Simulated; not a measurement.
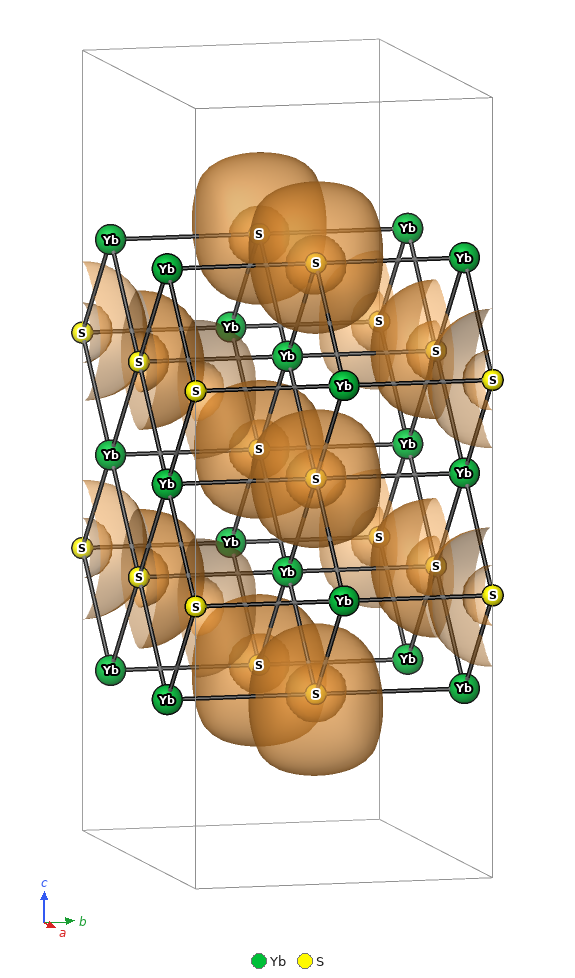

Figure 1: YbS (slab). Isosurface of the electron localisation function at 0.7 (orange), seen slightly off an axis. Only the valence region is drawn (cores and ρ < 0.01 e/Å³ removed). Sticks mark near contacts.

Built by placing these elements on a known structure type; not relaxed (largest force 0.6 eV/Å); computed without spin polarisation; no Hubbard U on the f states and no spin–orbit coupling.

The calculation used an electronic-structure code, DFT PBE, scalar-relativistic, plane waves, PAW.

In a PAW calculation such maps are meaningful between the atoms, not at the nuclei.

Identify the bonds, lone pairs and shells in this picture.

The ELF exceeds this value in five regions wrapped around S (the valence shell of each), counted in one cell of 10 atoms. Counts are for one cell; the picture repeats the cell along the surface. Profiles from the grid: Yb–S (2.79 Å): the ELF peaks at about 0.85 in the valence shell of S, 0.8 Å from its nucleus, and is about 0.20 at the midpoint: no shared electron pair shows on this line.

Cost: the PBE single point behind this (10 atoms in its input) needed 2 min on 2 threads of Arm Neoverse V1, with a peak memory of 1.1 GiB. Command: `dft run input.yaml --threads 2 --pin off --max-ram 5632MiB --backend cpu --events-out ev --progress --plain --runs-dir out`. The host was shared with other jobs. The program was a development build.
